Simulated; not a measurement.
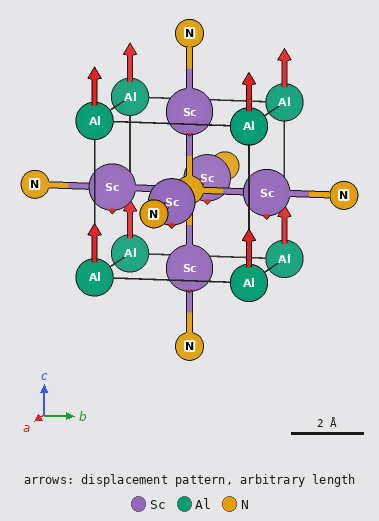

Phonons of crystalline Sc₃AlN (a generated structure), at the zone centre. The optical levels lie at 216 (×3), 231 (×3), 283 (×3), 484 (×3) cm⁻¹. One mode is drawn. The red arrows give the relative displacements of the atoms. The picture is a ball-and-stick view of the cell of the calculation, seen slightly off an axis.

The calculation used DFT PBE, scalar-relativistic, plane waves, PAW. Settings: plane-wave cutoff 420 eV; k-point mesh 8 × 8 × 8; occupations fermi dirac; smearing width 0.15 eV; no spin polarisation.

The frequencies depend somewhat on the k-mesh and the smearing.

Q: To which level does it belong?

A: The level at 231 cm⁻¹. This is the T₁u mode (triply degenerate; one member of the set is drawn), optical level 2 of 4, counted from below, infrared-active by symmetry. The N atoms hardly move; the Al sublattice moves against the Sc sublattice, along c; the kinetic energy is shared as Al 83 %, Sc 17 %. In this calculation the crystal has no gap, so free carriers would screen its infrared response.

Time and hardware: the PBE phonon run behind this took 76 s of wall time on 2 threads of Arm Neoverse V2, with a peak memory of 1.3 GiB. The command was `dft run input.yaml --threads 2 --pin off --max-ram 7168MiB --backend cpu --events-out ev --progress --plain --runs-dir out`. The host was shared with other jobs. The program was a development build.
